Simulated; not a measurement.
## Run report: BaZrO3, single-point calculation (part 1 of 2)

The run: single-point calculation of BaZrO3 (Pm-3m, 5 atoms in the cell). Method and program: DFT, PBE, plane waves, PAW, spin-orbit coupling.

The structure was built on a prototype by a generator; it need not be a known phase. Figures and captions count atoms from 1; the log counts them from 0 in places.

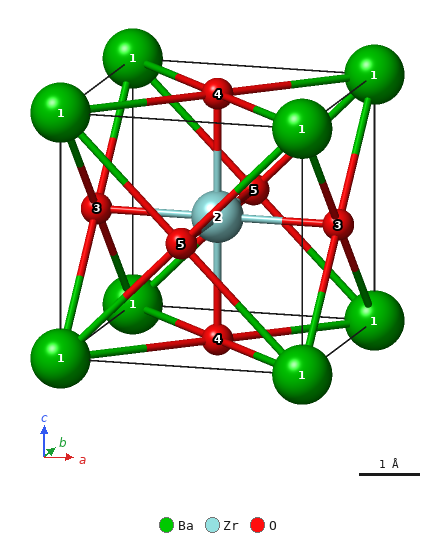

Fig. 1: The structure (ball-and-stick view of the cell of the calculation, seen slightly off an axis; atoms are numbered from 1 in the order of the input).

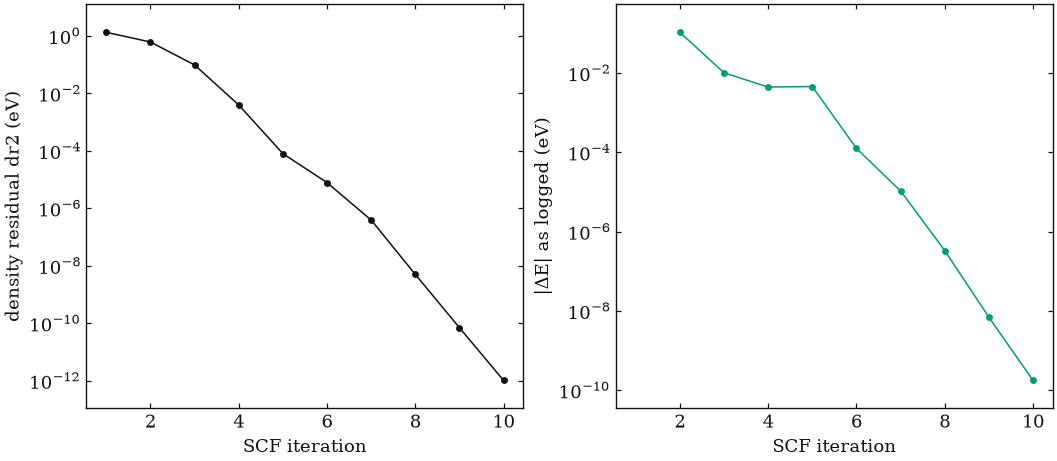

Fig. 2: Convergence of the self-consistent field: density residual dr2 and size of the energy change against the SCF iteration. The residual falls at every step.

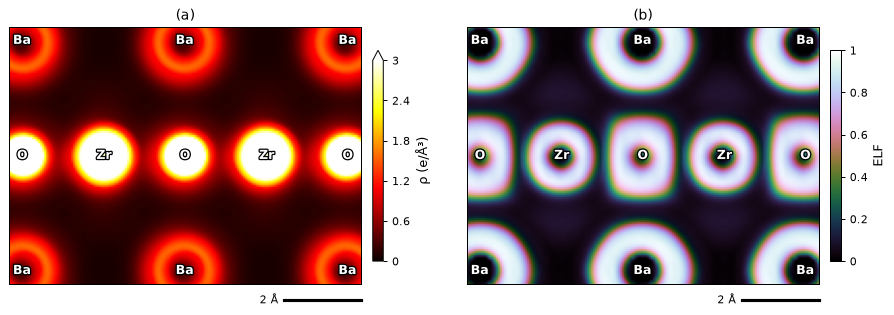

Fig. 3: (a) valence pseudo-density; (b) ELF on the (101̄) plane of the conventional cell. Atoms in the plane: Ba, Zr and O. Zr–O (2.11 Å): ρ at the midpoint is about 0.65 e/Å³; the ELF peaks at about 0.85 in the valence shell of O, 0.6 Å from its nucleus, and drops to about 0.20 between the two atoms. Away from the nuclei the density in this plane falls to 0.03 e/Å³ at its lowest. The strong features right at Ba and Zr lie inside the PAW spheres (semicore, d or f shells) and say nothing about bonding. The plotted fields are those of the smooth pseudo-waves, so they aren't physical inside the PAW spheres.

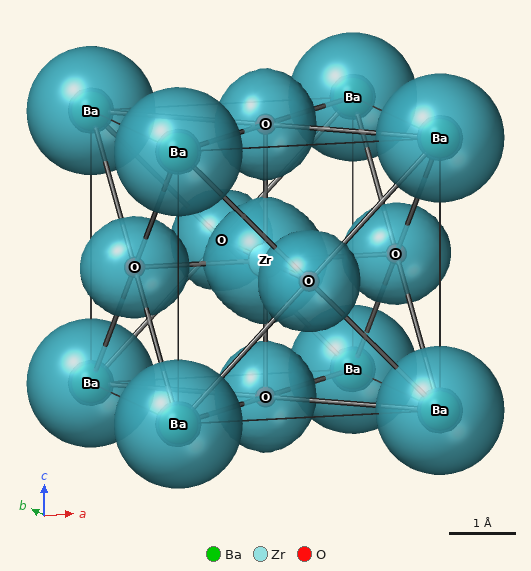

Fig. 4: Isosurface of the valence pseudo-density at 0.8 e/Å³ (cyan), seen slightly off an axis. Sticks mark near contacts. The outline is the cell set on symmetry axes. At this value the density breaks into separate islands; it holds about 65 % of the electrons treated as valence (semicore included). It is pinched off along the Zr–O (2.11 Å) and Ba–O (2.99 Å) contacts. On the grid the lowest density along these lines, outside the cores, is 0.63 e/Å³ (Zr–O, 2.11 Å) and 0.13 e/Å³ (Ba–O, 2.99 Å).

These pictures come from the run below.

## Input
```yaml
crystal:
  lattice:
    - [4.2271748875, 0.0, 0.0]
    - [0.0, 4.2271748875, 0.0]
    - [0.0, 0.0, 4.2271748875]
  atoms:
    - { symbol: Ba, position: [0.0, 0.0, 0.0] }
    - { symbol: Zr, position: [0.5, 0.5, 0.5] }
    - { symbol: O, position: [0.0, 0.5, 0.5] }
    - { symbol: O, position: [0.5, 0.5, 0.0] }
    - { symbol: O, position: [0.5, 0.0, 0.5] }
basis:
  ecutwfc: 420
  ecutrho_ratio: 4
kpoints:
  mp_grid: { grid: [6, 6, 6] }
hamiltonian:
  xc: pbe
scf:
  occupations: { method: gaussian, width: 0.05 }
  n_extra_bands: 1
output:
  forces: true
  stress: true
  write_density: true
  write_potential: true
  elf: true
  volumetric_format: npy
magnetization:
  noncollinear: true
  spin_orbit: true
accuracy: high
```

Command:
```bash
dft run input.yaml --threads 4 --pin off --max-ram 7168MiB --backend cpu --events-out ev --progress --plain --runs-dir out
```

## Output
```
scf.n_extra_bands = 1 over 40 filled bands (N_el = 40.0): the run solves 41 bands
Engine: dft, aarch64-unknown-linux-gnu
Pseudopotentials: kind: paw_fr
Pseudopotential: Ba, paw_fr, valence charge 10, recommended cutoff 420 eV (normal), Ba.paw#standard-fr
Pseudopotential: Zr, paw_fr, valence charge 12, recommended cutoff 420 eV (normal), Zr.paw#standard-fr
Pseudopotential: O, paw_fr, valence charge 6, recommended cutoff 420 eV (normal), O.paw#standard-fr
Functional definition: PBE
  parameter kappa = 0.804
  parameter beta = 0.06672455060314922
  exchange = pbe_x(kappa = kappa, mu = beta*pi^2/3)
  correlation = pbe_c(beta = beta)
non-collinear run that drives no moment, with spin-orbit: no starting moment large enough to seed its density (crystal.atoms[].spin), no starting occupations that ask for one, no magnetisation constraint and no magnetic field, so the semilocal B_xc is pinned to zero
Crystal: 5 atoms, lattice volume = 75.535 Å³
Basis set: ecut = 420 eV, 1419 PW (Γ), exchange–correlation on 72×72×72 points (8 copies of the dense FFT grid, shifted against one another)
Bands: 41, of which v1, the nominal top of the filled ones, is band 40 counted from 1 (39 counted from 0)
Symmetry: 48 space group operations + 48 with time reversal
Magnetic group: BNS 221.93 (UNI 1595), of the structure as read, at distance tolerance 4.2e-5 Å
k-points: 20 of 216
Projection manifold: j_resolved (fully-relativistic pseudo-atomic orbitals)
Non-local potential: Ba, projectors of the file, l = 0: 3, l = 1: 4, l = 2: 4, l = 3: 4
Non-local potential: Zr, projectors of the file, l = 0: 3, l = 1: 4, l = 2: 4, l = 3: 4
Non-local potential: O, projectors of the file, l = 0: 2, l = 1: 4, l = 2: 2
PAW form: soft (Blöchl's): semilocal exchange-correlation on the pseudo side does not see the compensation charge
PAW one-centre angular grid: Ba, 194 points (default); XC on 64 Gauss nodes
PAW one-centre angular grid: Zr, 590 points (default); XC on 64 Gauss nodes
PAW one-centre angular grid: O, 110 points (default); XC on 64 Gauss nodes
Initial density: superposition of atomic densities (chi_scale 0.1, normalization cell, long waves kept (reshape's long-wave potential 0.00 eV rms))
Initial wavefunctions: pseudopotential atomic-orbital guess
Functional: x = pbe(κ = 0.804, μ = 0.2195149727645171), c = pbe(β = 0.06672455060314922)
SCF iter   1: F=—  HF=-11850.419966 eV  |F-HF|=—  |Δ(HF+E_count)|=         —  Δρ=4.98e-2  dr2=1.33e0  dr2_m=0.00e0 (ungated)  ethr=3.10e-3  |M|=0.00e0 ∫|m|=0.00e0 μB  |m|>n=0.0e0 m-floor=0.0e0 τ_xc=0.0e0  β_m=0.30  ⟨swp⟩=7.5  Hψ=4650  notcnv=0
preconditioner: auto → Resta (q_TF=auto, 2.454 Å⁻¹)  ε∞=5.5  [insulator: Δε(μ)=2.784 eV  Ē_g=11.040 eV  σ=0.050 eV  W_gap=1.00  n_scr=18 (ndim 8)  ℏωp=23.4 eV  f_vac=0.000  D(μ)=0.00/eV (n_scr^D=0)  ε∞_Penn≈5.5]
spin=Noncollinear: Resta preconditioning applied to the charge; magnetization (m_x, m_y, m_z) channels mix plain (no charge-response kernel on spin).
SCF iter   2: F=—  HF=-11850.314413 eV  |F-HF|=—  |Δ(HF+E_count)|=   1.06e-1  Δρ=3.12e-2  dr2=6.13e-1  dr2_m=0.00e0 (ungated)  ethr=3.10e-3  |M|=0.00e0 ∫|m|=0.00e0 μB  |m|>n=0.0e0 m-floor=0.0e0 τ_xc=0.0e0  β_m=0.55  ⟨swp⟩=1.9  Hψ=1099  notcnv=0
SCF iter   3: F=—  HF=-11850.304277 eV  |F-HF|=—  |Δ(HF+E_count)|=   1.01e-2  Δρ=1.29e-2  dr2=9.75e-2  dr2_m=0.00e0 (ungated)  ethr=1.53e-3  |M|=0.00e0 ∫|m|=0.00e0 μB  |m|>n=0.0e0 m-floor=0.0e0 τ_xc=0.0e0  β_m=0.58  ⟨swp⟩=3.1  Hψ=1612  notcnv=0
SCF iter   4: F=—  HF=-11850.308700 eV  |F-HF|=—  |Δ(HF+E_count)|=   4.42e-3  Δρ=3.08e-3  dr2=3.94e-3  dr2_m=0.00e0 (ungated)  ethr=2.44e-4  |M|=0.00e0 ∫|m|=0.00e0 μB  |m|>n=0.0e0 m-floor=0.0e0 τ_xc=0.0e0  β_m=0.79  ⟨swp⟩=3.0  Hψ=1581  notcnv=0
SCF iter   5: F=—  HF=-11850.313252 eV  |F-HF|=—  |Δ(HF+E_count)|=   4.55e-3  Δρ=3.65e-4  dr2=7.99e-5  dr2_m=0.00e0 (ungated)  ethr=9.85e-6  |M|=0.00e0 ∫|m|=0.00e0 μB  |m|>n=0.0e0 m-floor=0.0e0 τ_xc=0.0e0  β_m=0.90  ⟨swp⟩=2.0  Hψ=1578  notcnv=0
SCF iter   6: F=—  HF=-11850.313378 eV  |F-HF|=—  |Δ(HF+E_count)|=   1.25e-4  Δρ=9.09e-5  dr2=7.83e-6  dr2_m=0.00e0 (ungated)  ethr=2.00e-7  |M|=0.00e0 ∫|m|=0.00e0 μB  |m|>n=0.0e0 m-floor=0.0e0 τ_xc=0.0e0  β_m=0.95  ⟨swp⟩=2.0  Hψ=1478  notcnv=0
SCF iter   7: F=—  HF=-11850.313388 eV  |F-HF|=—  |Δ(HF+E_count)|=   1.06e-5  Δρ=2.23e-5  dr2=3.90e-7  dr2_m=0.00e0 (ungated)  ethr=1.96e-8  |M|=0.00e0 ∫|m|=0.00e0 μB  |m|>n=0.0e0 m-floor=0.0e0 τ_xc=0.0e0  β_m=0.97  ⟨swp⟩=2.0  Hψ=1430  notcnv=0
iter 8 met the thresholds in force, and the SCF goes on for the forces or the stress (scf.convergence.dr2_threshold)
SCF iter   8: F=-11850.313389 eV  HF=-11850.313389 eV  |F-HF|=5.78e-9  |Δ(HF+E_count)|=   3.32e-7  Δρ=2.82e-6  dr2=5.00e-9  dr2_m=0.00e0 (ungated)  ethr=2.50e-10  |M|=0.00e0 ∫|m|=0.00e0 μB  |m|>n=0.0e0 m-floor=0.0e0 τ_xc=0.0e0  β_m=0.99  ⟨swp⟩=11.6  Hψ=7434  notcnv=0
SCF iter   9: F=—  HF=-11850.313389 eV  |F-HF|=—  |Δ(HF+E_count)|=   6.92e-9  Δρ=4.19e-7  dr2=6.97e-11  dr2_m=0.00e0 (ungated)  ethr=1.25e-11  |M|=0.00e0 ∫|m|=0.00e0 μB  |m|>n=0.0e0 m-floor=0.0e0 τ_xc=0.0e0  β_m=0.99  ⟨swp⟩=2.0  Hψ=1308  notcnv=0
SCF iter  10: F=-11850.313389 eV  HF=-11850.313389 eV  |F-HF|=5.46e-12  |Δ(HF+E_count)|=  1.76e-10  Δρ=5.10e-8  dr2=1.02e-12  dr2_m=0.00e0 (ungated)  ethr=1.00e-12  |M|=0.00e0 ∫|m|=0.00e0 μB  |m|>n=0.0e0 m-floor=0.0e0 τ_xc=0.0e0  ⟨swp⟩=5.0  Hψ=4096  notcnv=0
SCF 1 converged in 10 iterations: F = -11850.313389 eV  dr2 = 1.02e-12
  greatest PAW one-centre occupation: 0.995 electrons in one spin orbital (limit 2), on the Zr atom at site 1 (counted from 0), in its partial waves of l = 0
SCF converged after 10 iterations
Magnetization: |M| = 0.0000 μB,  M = (+0.0000, +0.0000, +0.0000) μB
Absolute magnetization: 0.0000 μB (∫|m|)
  site 0: m = (+0.0000, +0.0000, +0.0000) μB, |m| = 0.0000 μB  (R = 1.23 Å)
  site 1: m = (+0.0000, +0.0000, +0.0000) μB, |m| = 0.0000 μB  (R = 0.87 Å)
  site 2: m = (+0.0000, +0.0000, +0.0000) μB, |m| = 0.0000 μB  (R = 0.87 Å)
  site 3: m = (+0.0000, +0.0000, +0.0000) μB, |m| = 0.0000 μB  (R = 0.87 Å)
  site 4: m = (+0.0000, +0.0000, +0.0000) μB, |m| = 0.0000 μB  (R = 0.87 Å)
Free energy (F): -11850.313389 eV
Harris-Foulkes:  -11850.313389 eV  (|F-HF|=5.46e-12)
Internal energy: -11850.313389 eV  (E = F + TS)
E sigma→0 (E₀):  -11850.313389 eV
Fermi energy:    11.078821 eV
--- Per-component energies (eV) ---
  E_band       = -105.813076
  E_kinetic    = 1030.787792
  E_local      = -1969.344363  (includes V_loc(G=0)·N_el)
  E_nonlocal   = 275.803592
  E_hartree    = 696.237159
  E_xc         = -555.361313
  E_vxc        = -614.460337  (∫ρ·V_xc dr)
  E_paw        = -8657.502524  (= ΣΔE_a)
  E_vpaw       = -221.081464  (= ΣTr[D̂ρ^β])
  E_aug_tail   = 0.007393  (compensation charges beyond the density's cutoff)
  E_ewald      = -2670.941125
  E_smearing   = -0.000000  (= −TS)
  E_closure    = -0.000000  (closes the sum)
  Σ components = -11850.313389   (vs F -11850.313389, Δ=0.00e0)
```

The run behind this (5 atoms in its input) needed 16 s of wall time on 4 threads of Arm Neoverse N1, with a peak memory of 0.81 GiB. The host was shared, and the program was a development build.
